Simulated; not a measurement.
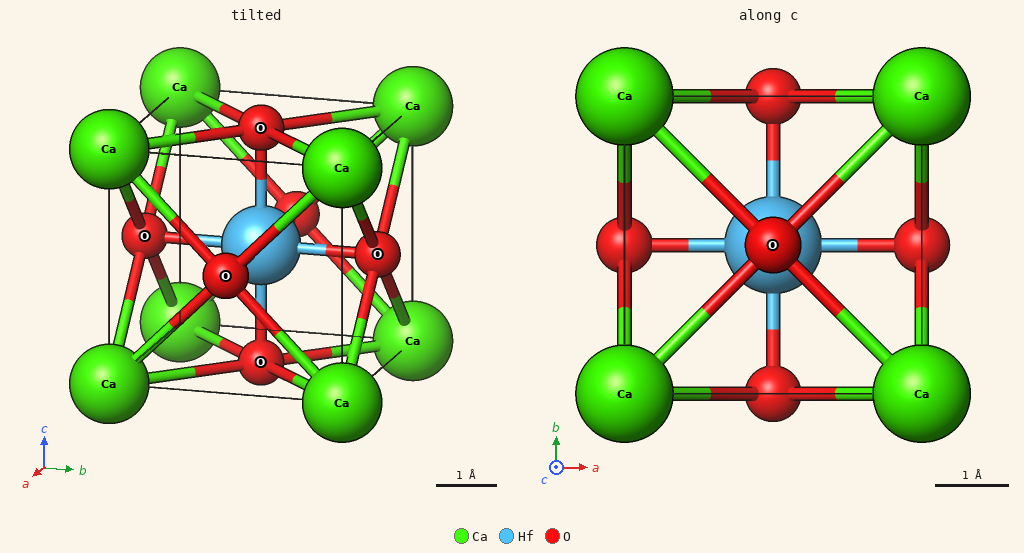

Ball-and-stick representation of a periodic structure, projected slightly off an axis and along the c axis. The lines enclose the conventional unit cell; boundary atoms appear with their images.

CaHfO3, cubic perovskite, space group Pm-3m (No. 221), a = 4.082 Å, b = 4.082 Å, c = 4.082 Å, α = 90.00°, β = 90.00°, γ = 90.00°. Origin of the cell: a structure type filled with these elements by a generator (whether the compound takes this form wasn't checked). Earlier steps of the study may have refined or changed the cell and positions. It was run through an electronic-structure code as a DFT input.

This one geometry was computed with an electronic-structure code (DFT, plane waves, PAW) at three levels of theory: HSE06, PBE and r2SCAN. It was relaxed beforehand with r2SCAN.

Question: Which level gives the highest pressure at this volume, and what does that say about its equilibrium volume?

Answer: Highest: PBE (4.0 GPa), which points to the largest equilibrium volume. Lowest, with the smallest volume: HSE06 (0.3 GPa) and r2SCAN (0.0 GPa). Levels within 0.5 GPa of each other can't be told apart.

Question: How does the band gap change with the level of theory?

Answer: PBE: a gap of 3.74 eV, indirect; r2SCAN: a gap of 4.30 eV, indirect; HSE06: a gap of 5.33 eV, indirect.

Question: Collect the results in a table.

Answer:
| level | cutoff (eV) | k-mesh of the run's cell | gap (eV) | pressure (GPa) |
| --- | --- | --- | --- | --- |
| HSE06 | 420 | 4×4×4 | 5.33 | 0.3 |
| PBE | 420 | 6×6×6 | 3.74 | 4.0 |
| r2SCAN | 500 | 6×6×6 | 4.30 | 0.0 |

Gaps are taken on the k-mesh, the band path or extra points of each run.

Wall time of the runs with 5 atoms in the input: PBE single point, 1.9 s; r2SCAN single point, 4.5 s; HSE06 single point, 47 s. They ran on 2 threads of Arm Neoverse V1. Launch command: `dft run input.yaml --threads 2 --pin off --max-ram 2211MiB --backend cpu --events-out ev --progress --plain --runs-dir out`. The times give a sense of scale, and aren't a controlled comparison. The hosts were shared with other jobs. The program was a development build.
